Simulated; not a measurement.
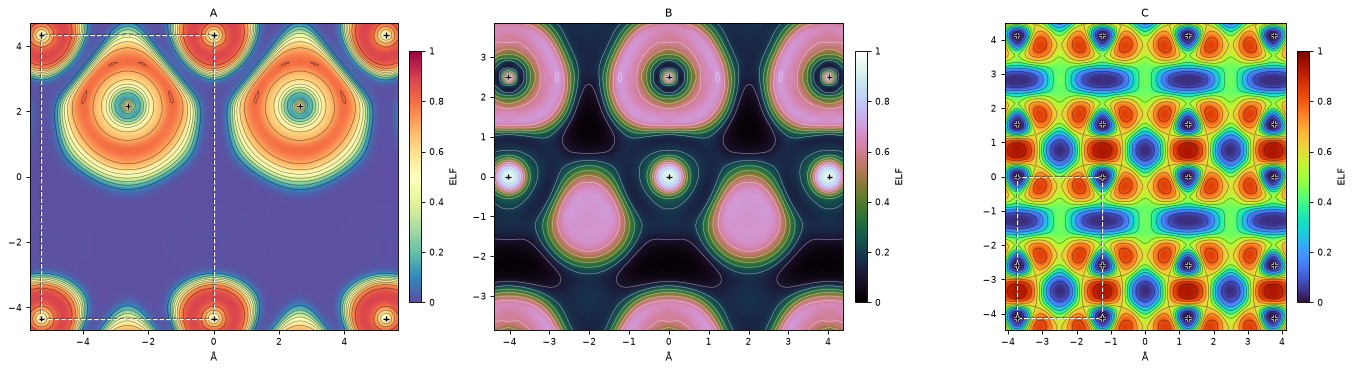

The ELF of 3 systems, each on a plane through atoms (crosses mark nuclei in the plane).

Method: DFT, r2SCAN, plane waves, PAW.

System 1: CuI, the (010) plane of the conventional cell. Space group P6₃mc; started from the wurtzite prototype, which need not be the ambient phase; changed on purpose from its base cell (biaxial xy strain -5.0%); computed pressure about 6 GPa in this cell; computed without spin polarisation.

```
Cu I
1.0
     4.03371    0.00000    0.00000
    -2.01685    3.49329    0.00000
     0.00000    0.00000    7.00056
Cu I
2 2
Direct
  0.33333 0.66667 0.00812
  0.66667 0.33333 0.50812
  0.33333 0.66667 0.36688
  0.66667 0.33333 0.86688
```

System 2: KI, the (100) plane of the conventional cell. Space group I-4m2; started from the zincblende prototype, which need not be the ambient phase; changed on purpose from its base cell (epitaxial xy strain -5.9%).

System 3: C, the (010) plane of the conventional cell. Space group P6₃/mmc; started from the lonsdaleite (2H) prototype, which need not be the ambient phase; changed on purpose from its base cell (uniaxial z strain -1.0%); computed pressure about 5 GPa in this cell.

```
CELL_PARAMETERS angstrom
2.50320 0.00000 0.00000
-1.25160 2.16783 0.00000
0.00000 0.00000 4.12718
ATOMIC_POSITIONS crystal
C 0.33333 0.66667 0.56274
C 0.66667 0.33333 0.06274
C 0.33333 0.66667 0.93726
C 0.66667 0.33333 0.43726
```

Question: Match each panel to its system.

Answer: Panel A is system 2, KI: the plane holds K and I. K–I (3.42 Å): the ELF peaks at about 0.80 in the valence shell of I, 1.3 Å from its nucleus, and drops to about 0.05 between the two atoms; a closed-shell, largely ionic contact. Panel B is system 1, CuI: the plane holds Cu and I. Cu–I (2.51 Å): the ELF is about 0.55 at the midpoint. Panel C is system 3, C: the plane holds C. C–C (1.55 Å): the ELF peaks at about 0.95 between the atoms: localised, covalent bonding.

Time and hardware: 3 timed runs behind this (r2SCAN single point; inputs of 2 to 4 atoms) took 2.4 to 22 s of wall time each, on 2 to 4 threads of Arm Neoverse V1 (where recorded). Launch command of the longest: `dft run input.yaml --threads 4 --pin off --max-ram 3686MiB --backend cpu --events-out ev --progress --plain --runs-dir out`. Some hosts were shared, and the program was a development build.
